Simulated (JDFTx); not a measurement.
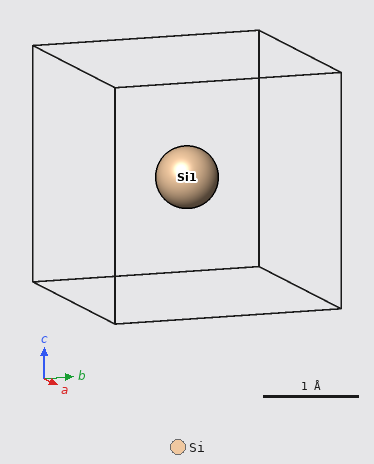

*The input geometry (ball-and-stick view of the cell of the calculation, seen slightly off an axis; atoms are numbered from 1 in the order of the input). An atom can appear more than once, as a periodic image.*

# Si: wannier calculation

System: Si (Pm-3m, 1 atom in the cell).
Method: Kohn-Sham DFT of a periodic cell, LDA, unnamed-code-NC-r2SCAN, no spin polarisation (JDFTx 1.7.0 (patched build)).

The structure was built on a prototype by a generator; it need not be a known phase.

**The program's output**
```
*************** JDFTx 1.7.0 (patched build) ***************

Input parsed successfully to the following command list (including defaults):
[... the input with its defaults ...]

---------- Setting up symmetries ----------

Found 48 point-group symmetries of the bravais lattice
Found 48 space-group symmetries with basis
Applied RMS atom displacement 0 bohrs to make symmetries exact.

---------- Initializing the Grid ----------
R =
[      4.78499            0            0  ]
[            0      4.78499            0  ]
[            0            0      4.78499  ]
unit cell volume = 109.558
G =
[     1.3131          0          0  ]
[          0     1.3131          0  ]
[          0          0     1.3131  ]
Minimum fftbox size, Smin = [  20  20  20  ]
Chosen fftbox size, S = [  20  20  20  ]

---------- Exchange Correlation functional ----------
Initalized Slater LDA exchange.
Initalized Perdew-Wang LDA correlation.

---------- Setting up pseudopotentials ----------
Width of ionic core gaussian charges (only for fluid interactions / plotting) set to 0

Reading pseudopotential file 'pseudo/Si.upf':
  'Si' pseudopotential, 'R2SCAN' functional
  WARNING: this pseudopotential is for another kind of functional than that of the calculation, 'lda-PW'.
  the unnamed code make-channels, of a published file: Generated using ONCVPSP code by D. R. Hamann
  4 valence electrons, 2 orbitals, 6 projectors, 1001 radial grid points, with lMax = 2
    3S    l: 0   occupation:  2.0   eigenvalue: -0.410933
    3P    l: 1   occupation:  2.0   eigenvalue: -0.150905
  NOTE: ignored section 'PP_TAUMOD'
  NOTE: ignored section 'PP_TAUATOM'
  Core radius for overlap checks: 2.04 bohrs.

Initialized 1 species with 1 total atoms.

Folded 1 k-points by 5x5x5 to 125 k-points.

---------- Setting up k-points, bands, fillings ----------
Reduced to 10 k-points under symmetry.
Computing the number of bands and number of electrons
Reading initial fillings from 'run.fillings'.
nElectrons:   4.000000   nBands: 15   nStates: 10

----- Setting up reduced wavefunction bases (one per k-point) -----
average nbasis = 399.528 , ideal nbasis = 399.620

---------- Setting up ewald sum ----------
Optimum gaussian width for ewald sums = 1.908937 bohr.
Real space sum over 1331 unit cells with max indices [  5  5  5  ]
Reciprocal space sum over 1331 terms with max indices [  5  5  5  ]

---------- Allocating electronic variables ----------
Reading eigenvalues from 'run.eigenvals'.
Initializing wave functions:  reading from 'run.wfns'

----- Initializing Supercell corresponding to k-point mesh -----
Lattice vector linear combinations in supercell:
[   5   0   0  ]
[   0   5   0  ]
[   0   0   5  ]
Supercell lattice vectors:
[  23.925  0  0  ]
[  0  23.925  0  ]
[  0  0  23.925  ]

---------- Initializing Wannier Function solver ----------

Adding atomic orbitals as trial orbitals (ignoring semicore orbitals):
  Added 4 orbitals each for 1 Si atoms.
  Ignored 0 semicore bands overall.
  Ignored 0 outer-p bands overall.

---------- Initializing supercell grid for Wannier functions ----------
Setting up finite difference formula on k-mesh ... found a 6 neighbour formula.
nbasis = 691 for k = [   0.000   0.000   0.000  ]

Computing initial overlaps ... done.
WannierMinimize: Iter:   0  Omega:  2.448962345305292e+01  |grad|_K:  1.000e+00
WannierMinimize: Iter:   1  Omega:  2.367907549842598e+01  |grad|_K:  6.643e-01  alpha:  1.000e+00  linmin: -9.295e-01
WannierMinimize: Iter:   2  Omega:  2.298223882091292e+01  |grad|_K:  5.656e-01  alpha:  1.000e+00  linmin:  2.582e-01
WannierMinimize: Iter:   3  Omega:  2.288185499427339e+01  |grad|_K:  2.059e-01  alpha:  3.890e-01  linmin: -1.363e-03
WannierMinimize: Iter:   4  Omega:  2.285473827482823e+01  |grad|_K:  8.437e-02  alpha:  1.000e+00  linmin: -1.770e-01
WannierMinimize: Iter:   5  Omega:  2.285035803295523e+01  |grad|_K:  8.278e-02  alpha:  1.000e+00  linmin:  2.433e-01
WannierMinimize: Iter:   6  Omega:  2.284861288673281e+01  |grad|_K:  3.002e-02  alpha:  1.000e+00  linmin:  4.448e-01
WannierMinimize: Iter:   7  Omega:  2.284834925449601e+01  |grad|_K:  1.020e-02  alpha:  1.000e+00  linmin: -5.764e-01
WannierMinimize: Iter:   8  Omega:  2.284828399782052e+01  |grad|_K:  5.747e-03  alpha:  1.000e+00  linmin: -6.574e-01
WannierMinimize: Iter:   9  Omega:  2.284824747157588e+01  |grad|_K:  3.317e-03  alpha:  1.000e+00  linmin: -4.791e-01
WannierMinimize: Iter:  10  Omega:  2.284823732036613e+01  |grad|_K:  1.359e-03  alpha:  1.000e+00  linmin:  3.081e-02
WannierMinimize: Iter:  11  Omega:  2.284823663926497e+01  |grad|_K:  4.220e-04  alpha:  4.581e-01  linmin:  2.902e-08
WannierMinimize: Iter:  12  Omega:  2.284823655458120e+01  |grad|_K:  1.782e-04  alpha:  1.000e+00  linmin: -6.141e-01
WannierMinimize: Converged (|Delta Omega|<1.000000e-06 for 2 iters).

Optimum spread:
	Omega:  2.284823655458120e+01
	OmegaI: 1.552180530018201e+01

Centers in lattice coords:
	[ 0.5 0.5 0.5 ] spread: 4.33457 bohr^2
	[ 0.5 0.5 0.5 ] spread: 6.17122 bohr^2
	[ 0.5 0.5 0.5 ] spread: 6.17122 bohr^2
	[ 0.5 0.5 0.5 ] spread: 6.17122 bohr^2
Dumping 'wannier.mlwfH' ... done. Relative discarded imaginary part: 2.758593e-09
Done!
```

The run was set up as follows.

**The input**
```
lattice \
    4.7849944174     0.0000000000     0.0000000000 \
    0.0000000000     4.7849944174     0.0000000000 \
    0.0000000000     0.0000000000     4.7849944174
coords-type Lattice
ion Si     0.5000000000     0.5000000000     0.5000000000 1

ion-species pseudo/Si.upf
elec-cutoff 18
elec-ex-corr lda-PW
kpoint-folding 5 5 5
elec-smearing Fermi 0.0036749322
elec-n-bands 15
forces-output-coords Cartesian

wannier-initial-state run.$VAR
wannier-dump-name wannier.$VAR
wannier localizationMeasure FiniteDifference addAtomicOrbitals yes ignorePtillGroup 0 projectionThresholds 0.05 0.95 saveWfnsRealSpace no
wannier-minimize nIterations 1000 energyDiffThreshold 1e-6
```

Launched with:
```bash
wannier -c 1 -i wannier.in -o wannier.out
```

**Key numbers**

```tsv
quantity	value
outcome	converged
space group (tolerance 0.01 Å)	Pm-3m (221)
hardware	1 thread of Arm Neoverse V2, 24 GiB of memory available, shared host
peak memory	0.05 GiB
```

**Notes**

Notes on the run: WARNING: this pseudopotential is for another kind of functional than that of the calculation, 'lda-PW'. Points of doubt noted for this run: coarse mesh; may be a local minimum. The k-point mesh may be coarse for a cell of this size, so the results may not be converged.

Timing: the JDFTx run behind this took 0.24 s (wall time) on one thread of Arm Neoverse V2. The machine was shared, so the time is rough.
